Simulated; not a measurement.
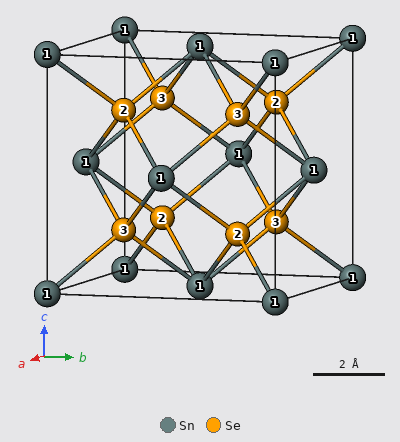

Fig. 1: The input geometry (ball-and-stick view of the cell 4 times as large as that of the calculation, set on its symmetry axes, seen slightly off an axis; atoms are numbered from 1 in the order of the input).

# Run report: SnSe2, single-point calculation

- system: SnSe2 (Fm-3m, 3 atoms in the cell)
- method: DFT, PBE, plane waves, PAW, no spin polarisation

The structure was built on a prototype by a generator. The geometry comes from this level: r2SCAN. It belongs to a series of runs on one base structure; here: basis.ecutrho_ratio = 8. Figures and captions count atoms from 1; the log counts them from 0 in places.

### What the program printed
```
scf.n_extra_bands = 4 over 23 filled bands (N_el = 46.0): the run solves 27 bands
Engine: dft, x86_64-unknown-linux-gnu
Pseudopotentials: kind: paw
Pseudopotential: Sn, paw, valence charge 14, recommended cutoff 420 eV (normal), Sn.paw
Pseudopotential: Se, paw, valence charge 16, recommended cutoff 420 eV (normal), Se.paw
Functional definition: PBE
  parameter kappa = 0.804
  parameter beta = 0.06672455060314922
  exchange = pbe_x(kappa = kappa, mu = beta*pi^2/3)
  correlation = pbe_c(beta = beta)
Crystal: 3 atoms, lattice volume = 79.084 Å³
Basis set: ecut = 420 eV, 1471 PW (Γ), exchange–correlation on 96×96×96 points (8 copies of the dense FFT grid, shifted against one another)
Bands: 27, of which v1, the nominal top of the filled ones, is band 23 counted from 1 (22 counted from 0)
Symmetry: 48 space group operations
Space group: Fm-3m (ITA 225), of the structure as read, at distance tolerance 4.3e-5 Å
k-points: 8 of 64
Non-local potential: Sn, projectors of the file, l = 0: 2, l = 1: 2, l = 2: 2, l = 3: 2
Non-local potential: Se, projectors of the file, l = 0: 2, l = 1: 2, l = 2: 3, l = 3: 1
PAW form: soft (Blöchl's): semilocal exchange-correlation on the pseudo side does not see the compensation charge
PAW one-centre angular grid: Sn, 590 points (default); XC on 64 Gauss nodes
PAW one-centre angular grid: Se, 590 points (default); XC on 64 Gauss nodes
Initial density: superposition of atomic densities (neutral atoms: chi_scale 0, normalization atom), corrected by the library's trained network
Initial wavefunctions: pseudopotential atomic-orbital guess
Functional: x = pbe(κ = 0.804, μ = 0.2195149727645171), c = pbe(β = 0.06672455060314922)
SCF iter   1: F=—  HF=-16962.041741 eV  |F-HF|=—  |Δ(HF+E_count)|=         —  Δρ=2.03e-3  dr2=5.98e-3  ethr=1.77e-3  ⟨swp⟩=6.2  Hψ=914  notcnv=0
preconditioner: auto → LDOS  [metal: Δε(μ)=0.008 eV  Ē_g=14.614 eV  σ=0.020 eV  W_gap=0.10  n_scr=14 (ndim 8)  ℏωp=21.3 eV  f_vac=0.084  D(μ)=13.90/eV (n_scr^D=258)  β→1.0]
SCF iter   2: F=—  HF=-16962.040963 eV  |F-HF|=—  |Δ(HF+E_count)|=   7.78e-4  Δρ=1.35e-3  dr2=3.33e-3  ethr=1.30e-5  ⟨swp⟩=2.9  Hψ=488  notcnv=0
SCF iter   3: F=—  HF=-16962.040807 eV  |F-HF|=—  |Δ(HF+E_count)|=   1.56e-4  Δρ=1.19e-3  dr2=1.62e-3  ethr=7.23e-6  ⟨swp⟩=2.9  Hψ=432  notcnv=0
SCF iter   4: F=—  HF=-16962.040455 eV  |F-HF|=—  |Δ(HF+E_count)|=   3.52e-4  Δρ=5.05e-4  dr2=4.21e-4  ethr=3.53e-6  ⟨swp⟩=3.0  Hψ=418  notcnv=0
SCF iter   5: F=—  HF=-16962.040347 eV  |F-HF|=—  |Δ(HF+E_count)|=   1.08e-4  Δρ=2.22e-4  dr2=1.03e-4  ethr=9.15e-7  ⟨swp⟩=2.0  Hψ=248  notcnv=0
SCF iter   6: F=—  HF=-16962.040333 eV  |F-HF|=—  |Δ(HF+E_count)|=   1.40e-5  Δρ=1.00e-4  dr2=1.60e-5  ethr=2.23e-7  ⟨swp⟩=2.0  Hψ=320  notcnv=0
SCF iter   7: F=—  HF=-16962.040369 eV  |F-HF|=—  |Δ(HF+E_count)|=   3.59e-5  Δρ=3.02e-5  dr2=8.54e-7  ethr=3.48e-8  ⟨swp⟩=2.0  Hψ=400  notcnv=0
SCF iter   8: F=-16962.040378 eV  HF=-16962.040378 eV  |F-HF|=5.07e-7  |Δ(HF+E_count)|=   8.77e-6  Δρ=8.80e-6  dr2=5.42e-8  ethr=2.17e-10  ⟨swp⟩=3.6  Hψ=979  notcnv=0
SCF 1 converged in 8 iterations: F = -16962.040378 eV  dr2 = 5.42e-8
  greatest PAW one-centre occupation: 1.000 electrons in one spin orbital (limit 2), on the Se atom at site 2 (counted from 0), in its partial waves of l = 2
SCF converged after 8 iterations
Free energy (F): -16962.040378 eV
Harris-Foulkes:  -16962.040378 eV  (|F-HF|=5.07e-7)
Internal energy: -16962.024882 eV  (E = F + TS)
E sigma→0 (E₀):  -16962.032630 eV
Entropy (-TS):   -0.015496 eV (-5.165 meV/atom)
Fermi energy:    8.384293 eV
--- Per-component energies (eV) ---
  E_band       = -864.381619
  E_kinetic    = 421.656257
  E_local      = -5811.455256  (includes V_loc(G=0)·N_el)
  E_nonlocal   = -1222.827574
  E_hartree    = 2978.530711
  E_xc         = -590.004784
  E_vxc        = -290.984427  (∫ρ·V_xc dr)
  E_paw        = -7959.084462  (= ΣΔE_a)
  E_vpaw       = 82.162976  (= ΣTr[D̂ρ^β])
  E_aug_tail   = -0.000003  (compensation charges beyond the density's cutoff)
  E_ewald      = -4778.839771
  E_smearing   = -0.015496  (= −TS)
  E_closure    = -0.000000  (closes the sum)
  Σ components = -16962.040378   (vs F -16962.040378, Δ=0.00e0)
--- Forces (eV/Å), atoms counted from 1 ---
  atom   1  Sn    -0.00000000     0.00000000    -0.00000000
  atom   2  Se     0.00000000    -0.00000000    -0.00000000
  atom   3  Se     0.00000000     0.00000000     0.00000000
  max |Σ_I F_I| component: 2.31e-17 eV/Å
--- Stress (GPa, compression-positive) ---
        1.645516      -0.000000      -0.000000
       -0.000000       1.645516       0.000000
       -0.000000      -0.000000       1.645516
  P = ⅓ Tr σ = 1.6455 GPa (16.455 kbar)
--- Band table (eV; the first three rows and the last of 8) ---
  k-point 0: bands = ["-39.0814", "-39.0814", "-39.0814", "-39.0811", "-39.0811", "-39.0802", "-39.0802", "-39.0802", "-39.0772", "-39.0772", "-13.0246", "-13.0246", "-13.0246", "-13.0091", "-13.0091", "-5.6446", "-2.9346", "4.4004", "5.5593", "5.5593", "5.5593", "6.9490", "6.9490", "6.9490", "10.4209", "10.4209", "10.4209"]
  k-point 1: bands = ["-39.0812", "-39.0812", "-39.0812", "-39.0805", "-39.0805", "-39.0804", "-39.0804", "-39.0804", "-39.0778", "-39.0778", "-13.0277", "-13.0227", "-13.0227", "-13.0089", "-13.0089", "-5.2568", "-3.2805", "2.7700", "5.3556", "5.3556", "5.4381", "6.6835", "6.6835", "8.8265", "11.1741", "11.1741", "11.4126"]
  k-point 2: bands = ["-39.0808", "-39.0808", "-39.0808", "-39.0808", "-39.0808", "-39.0808", "-39.0791", "-39.0791", "-39.0791", "-39.0791", "-13.0310", "-13.0212", "-13.0212", "-13.0083", "-13.0083", "-4.3057", "-4.2133", "1.8333", "5.2322", "5.2322", "5.4853", "6.3490", "6.3490", "9.5076", "12.4858", "12.4858", "13.9989"]
  k-point 7: bands = ["-39.0812", "-39.0811", "-39.0808", "-39.0808", "-39.0805", "-39.0804", "-39.0802", "-39.0802", "-39.0780", "-39.0780", "-13.0273", "-13.0273", "-13.0167", "-13.0101", "-13.0079", "-4.0669", "-4.0669", "0.5373", "3.4350", "5.5973", "5.5973", "8.1564", "8.8124", "8.8656", "11.8430", "12.9472", "12.9472"]
```

This output came from the following input.

### Input file
```yaml
crystal:
  lattice:
    - [0.0, 3.4068553702, 3.4068553702]
    - [3.4068553702, 0.0, 3.4068553702]
    - [3.4068553702, 3.4068553702, 0.0]
  atoms:
    - { symbol: Sn, position: [0.0, 0.0, 0.0] }
    - { symbol: Se, position: [0.25, 0.25, 0.25] }
    - { symbol: Se, position: [0.75, 0.75, 0.75] }
kpoints:
  mp_grid: { grid: [4, 4, 4] }
hamiltonian:
  xc: pbe
scf:
  occupations: { method: fermi_dirac, width: 0.02 }
  n_extra_bands: 4
  max_iter: 93
output:
  forces: true
  stress: true
  eigenvalues: true
basis:
  ecutrho_ratio: 8
```

Run as:
```bash
dft run input.yaml --threads 4 --pin off --max-ram 3686MiB --backend cpu --events-out ev --progress --plain --runs-dir out
```

### Summary

```csv
quantity,value
outcome,converged
space group (tolerance 0.01 Å),Fm-3m (225)
electrons treated,46
free energy,−16962.0404 eV
Fermi energy,8.384 eV
band gap,none (metallic)
pressure,1.65 GPa
largest force (length of the vector),under 0.001 eV/Å
hardware,"4 threads of Intel Xeon @ 2.50GHz (Skylake/Cascade Lake), 189 GiB of memory available, shared host"
wall time,7 s (CPU time 5.4 s)
peak memory,0.44 GiB
```

### Notes

Settings noted for this run: basis.ecutrho_ratio = 8.
